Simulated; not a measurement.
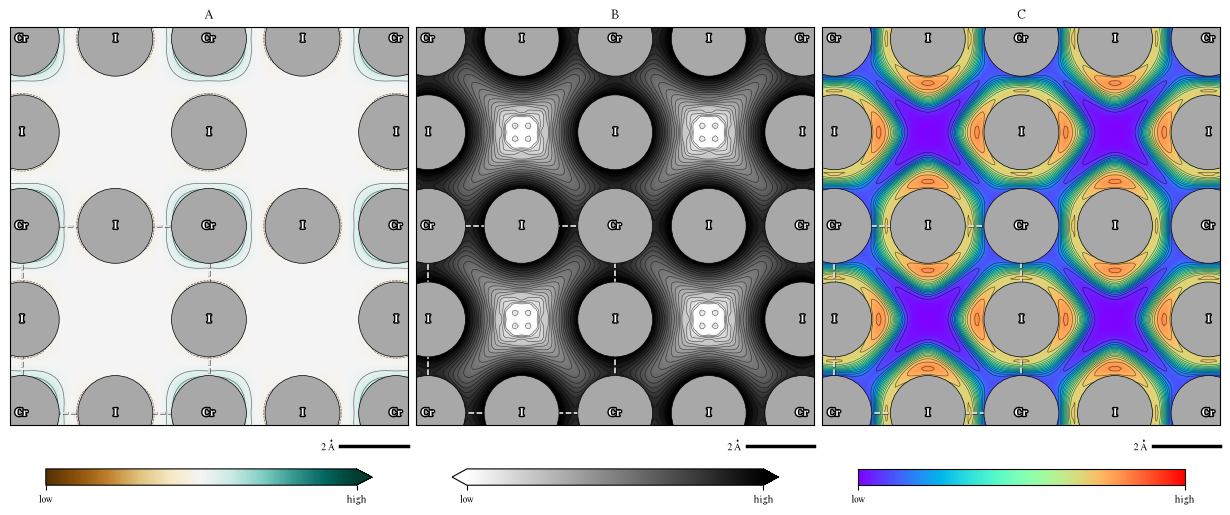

CrI₃: 3 fields on the (001) plane of the conventional cell, with unlabelled colour scales. Grey discs cover the atomic cores.

Space group Pm-3m; started from the ReO3 prototype, which need not be the ambient phase; spin-polarised.

Theory: DFT r2SCAN, scalar-relativistic, plane waves, PAW.

```xyz
4
Lattice="5.5492 0.0000 0.0000 0.0000 5.5492 0.0000 0.0000 0.0000 5.5492" Properties=species:S:1:pos:R:3 pbc="T T T"
Cr    0.0000    0.0000    0.0000
I     2.7746    0.0000    0.0000
I     0.0000    0.0000    2.7746
I     0.0000    2.7746    0.0000
```

Q: The panels show electron localisation function, spin density and valence pseudo-density in some order. Assign them.

A: Panel A: spin density (confined to the magnetic sites and close to zero elsewhere). Panel B: valence pseudo-density. Panel C: electron localisation function. From the grid: Cr–I (2.77 Å): the density is about 0.34 e/Å³ at the midpoint, with its minimum of 0.27 e/Å³ about 1.2 Å from Cr; the ELF peaks at about 0.70 in the valence shell of I, 1.2 Å from its nucleus, and is about 0.60 at the midpoint.

The r2SCAN single point behind this (4 atoms in its input) took 44 s (wall time) on 2 threads of Arm Neoverse V2, with a peak memory of 1 GiB. Command: `dft run input.yaml --threads 2 --pin off --max-ram 2662MiB --backend cpu --events-out ev --progress --plain --runs-dir out`. The host was shared with other jobs. The program was a development build.
